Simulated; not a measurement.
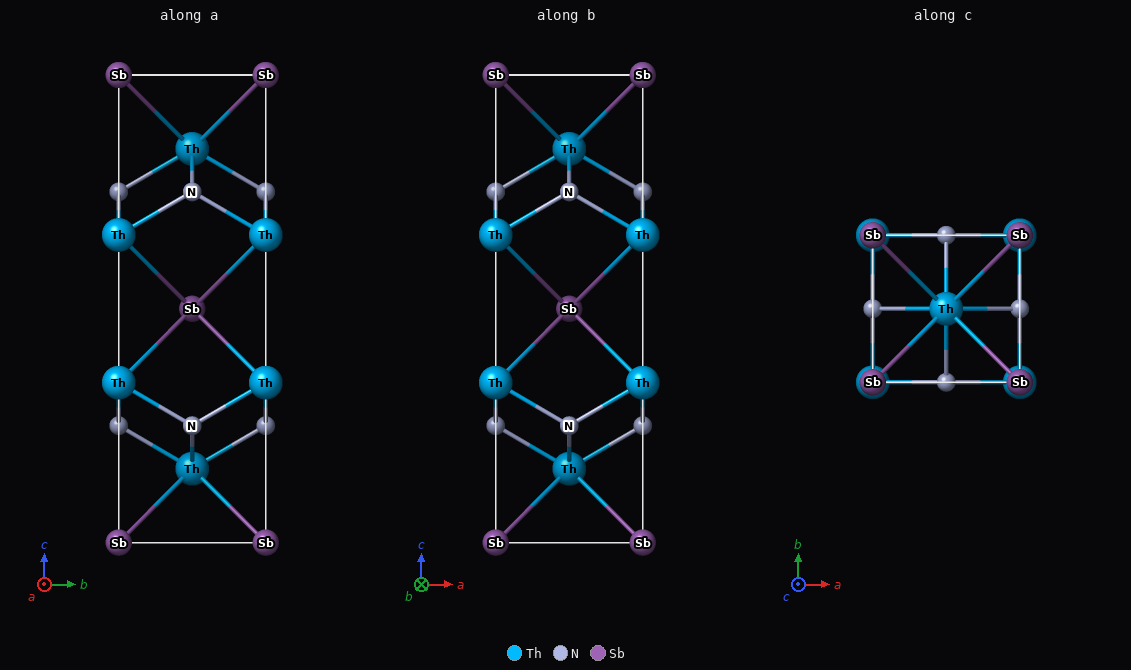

Ball-and-stick representation of a periodic structure, projected along the a axis, along the b axis and along the c axis. The parallelepiped is the conventional unit cell.

The box has a = 4.25 Å, b = 4.25 Å, c = 13.52 Å, α = 90.00°, β = 90.00°, γ = 90.00°.

The composition is Th₂SbN₂.

Q: What lattice type does the structure have?

A: Body-centred tetragonal.

Q: Determine the space group.

A: I4/mmm (No. 139), with Th on 4e, N on 4d and Sb on 2a.

Q: Which known structure type is this?

A: ThCr₂Si₂ type.

Q: Give the coordination environment of Th.

A: Four N and four Sb (about 2.5 Å to N, 3.7 Å to Sb).

Q: What surrounds each Sb atom?

A: Eight Th in a cubic arrangement at about 3.7 Å.

Q: What extended units do the bonds make?

A: The bonds build a three-dimensional framework.

It goes back to a structure type known for this compound. Earlier steps of the study may have refined or changed the cell and positions. It went into a calculation with the program.

At this level of theory the cell isn't at rest (stretched, at -15 GPa and force components up to 3.2 eV/Å), so its distances can differ from those at equilibrium, the more so the softer the solid.

The PBEsol single point behind this (5 atoms in its input) needed 1.1 s on 8 threads of Arm Neoverse V2, with a peak memory of 0.59 GiB. Command: `dft run input.yaml --threads 8 --pin off --max-ram 12288MiB --backend cpu --events-out ev --progress --plain --runs-dir out`. The host was shared, and the program was a development build.
